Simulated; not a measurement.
```
Sb
1.0
     2.68120   -2.68281    0.00000
     2.68120    2.68281    0.00000
     0.00000    0.00000    3.78049
Sb
2
Direct
  0.00000 0.00000 0.00011
  0.50000 0.50000 0.49989
```

Space group I4/mmm; a structure generated by program, which may or may not match a known phase.

Theory: DFT PBE, scalar-relativistic, plane waves, PAW.

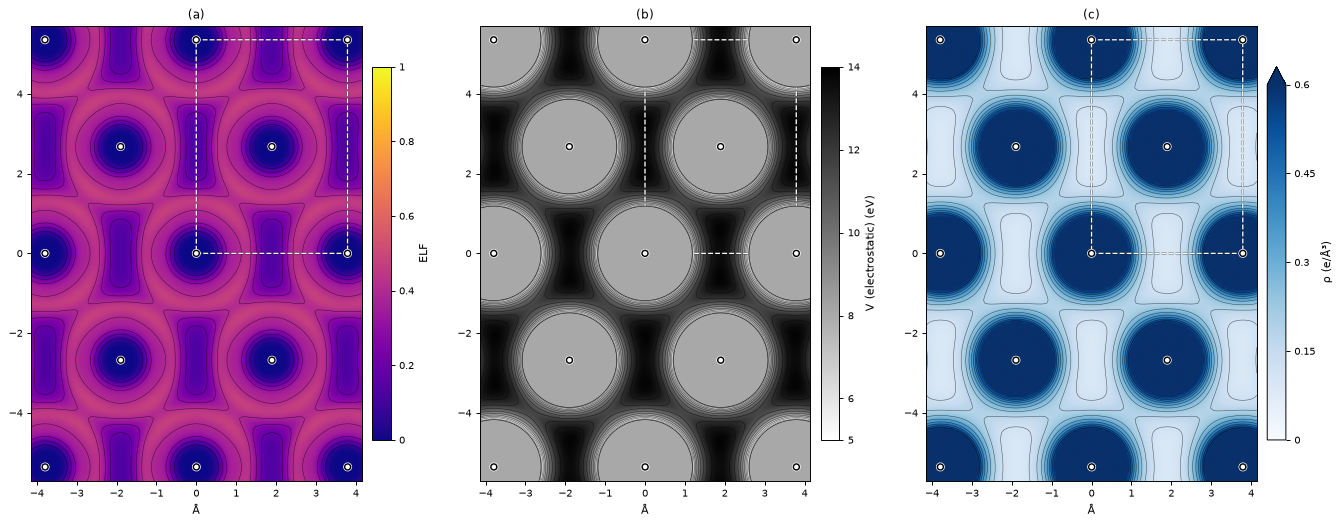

Sb. (a) electron localisation function; (b) electrostatic potential energy of an electron; (c) valence charge density (pseudo) on the (101̄) plane of the standardised cell. Circles mark the nuclei in the plane (Sb). Grey discs cover the atomic cores in the potential map.

The density is the valence pseudo-density of a PAW calculation; it isn't the true density close to the nuclei.

Read the bonding off the picture.

Atoms in the plane: Sb. Sb–Sb (3.28 Å): ρ at the midpoint is about 0.19 e/Å³; the ELF is about 0.40 at the midpoint. Between the atoms the lowest density in this plane is 0.09 e/Å³. Outside the cores the potential energy rises away from the atoms and is highest about 2.0 Å from the nearest atoms; its zero is arbitrary.

Does the calculation make it a metal, or give it a gap?

It has no gap at the Fermi level in this calculation.

Time and hardware: the PBE cell relaxation behind this (2 atoms in its input) took 9.5 min of wall time on one thread of Arm Neoverse V2, with a peak memory of 0.72 GiB. Command: `dft run input.yaml --threads 1 --pin off --max-ram 2560MiB --backend cpu --events-out ev --progress --plain --runs-dir out`. The host was shared with other jobs. The program was a development build.
